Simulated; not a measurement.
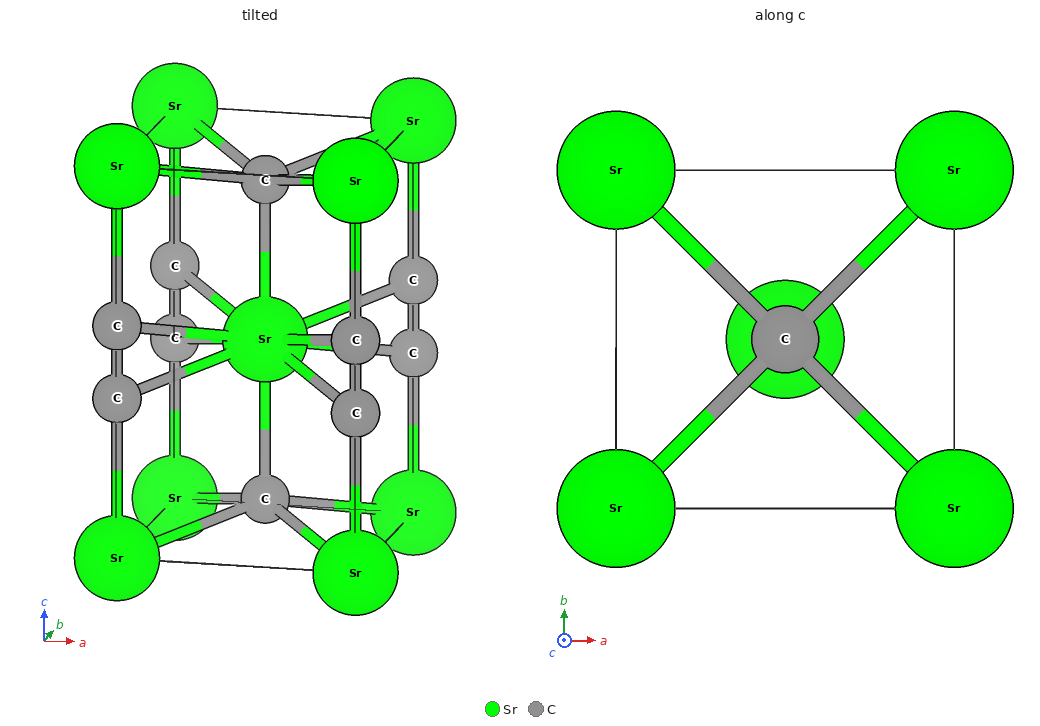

Ball-and-stick drawing of the structure, looking slightly off an axis and along the c axis. The conventional unit cell is drawn as a box.

SrC₂, space group I4/mmm (No. 139), a = 4.123 Å, b = 4.123 Å, c = 6.805 Å, α = 90.00°, β = 90.00°, γ = 90.00°. The structure was taken from a structure type known for this compound. Earlier steps of the study, as a rule a relaxation of our own, may have changed the cell and positions, so they can lie some per cent off the listed ones. A calculation with the program used it as input.

This one geometry was computed with an electronic-structure code (DFT, plane waves, PAW) at five levels of theory: r2SCAN, HSE06, PBE with spin-orbit coupling, PBEsol and LDA.

Which level gives the highest pressure at this volume, and what does that say about its equilibrium volume?

Highest: PBE with spin-orbit coupling (0.0 GPa), which points to the largest equilibrium volume. Lowest, with the smallest volume: LDA (-4.5 GPa). Levels within 0.5 GPa of each other can't be told apart.

How does the band gap change with the level of theory?

LDA: a gap of 1.54 eV on the k-mesh; PBEsol: a gap of 1.58 eV on the k-mesh; PBE with spin-orbit coupling: a gap of 1.70 eV on the k-mesh; r2SCAN: a gap of 2.02 eV on the k-mesh; HSE06: a gap of 2.98 eV on the k-mesh.

Collect the results in a table.

| level | cutoff (eV) | k-mesh of the run's cell | gap (eV) | pressure (GPa) |
| --- | --- | --- | --- | --- |
| r2SCAN | 500 | 12×12×12 | 2.02 | -1.1 |
| HSE06 | 420 | 6×6×6 | 2.98 | -1.4 |
| PBE with spin-orbit coupling | 420 | 12×12×12 | 1.70 | 0.0 |
| PBEsol | 420 | 12×12×12 | 1.58 | -2.0 |
| LDA | 420 | 12×12×12 | 1.54 | -4.5 |

Gaps are taken on the k-mesh, the band path or extra points of each run.

Wall-clock times with 3 atoms in the input: PBEsol single point, 5.1 s; LDA single point, 5.4 s; r2SCAN single point, 13 s; PBE single point with spin-orbit coupling, 29 s; HSE06 single point, 39 s. They ran on 2 threads of AMD EPYC 7R43 (Zen 3). Launch command: `dft run input.yaml --threads 2 --pin off --max-ram 2662MiB --backend cpu --events-out ev --progress --plain --runs-dir out`. Each time covers all that its run computed. The hosts were shared, so the times are rough. The program was a development build.
